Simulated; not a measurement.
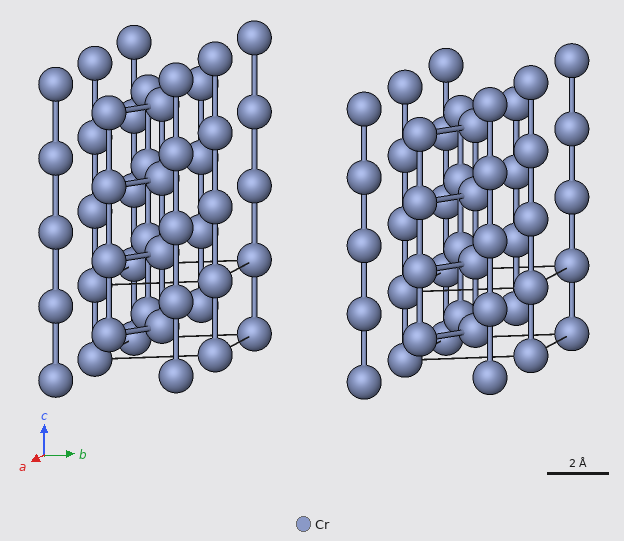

Two geometries of a crystal of Cr (a generated structure, set up in P6/mmm), drawn at one scale. One is the start of a relaxation, the other its converged end. The picture is a ball-and-stick view of the cell of the calculation, repeated 2 × 1 × 4 with one cell outlined, seen slightly off an axis.

The calculation used DFT, RPBE, plane waves (420 eV) with PAW, scalar-relativistic. Set-up: plane-wave cutoff 420 eV; k-point mesh 9 × 9 × 13; occupations fermi dirac; smearing width 0.05 eV; collinear spin; cell and atoms relaxed; force threshold 0.01 eV/Å; at most 60 steps.

**Which one is relaxed?**

The right one is the relaxed one. Phase: omega (AlB2-type). The energy falls by 0.346 eV per cell of the calculation in 6 accepted moves (8 points after the start). All forces vanish by symmetry, so only the cell relaxes. The pressure goes from 3.97 to 0.01 GPa. At 2 points the geometry stayed and the basis and grid were re-selected for the new cell (energy shift of 1.1 meV per cell of the calculation at most each time). The atoms keep their places relative to the cell (all moves are under 0.005 Å). The volume changes by +0.8 %, with a = b 4.077 → 4.262 Å (+4.5 %), c 2.499 → 2.305 Å (−7.8 %). Some distances before and after: Cr–Cr 2.499 → 2.305 Å, Cr–Cr 2.354 → 2.461 Å, Cr–Cr 2.665 → 2.718 Å. The space group stays P6/mmm (No. 191). The program noted that the starting moments weren't kept.

Time and hardware: the RPBE relaxation behind this (3 atoms in its input) took 72 s of wall time on 2 threads of Arm Neoverse V1. The host was shared with other jobs. The program was a development build.
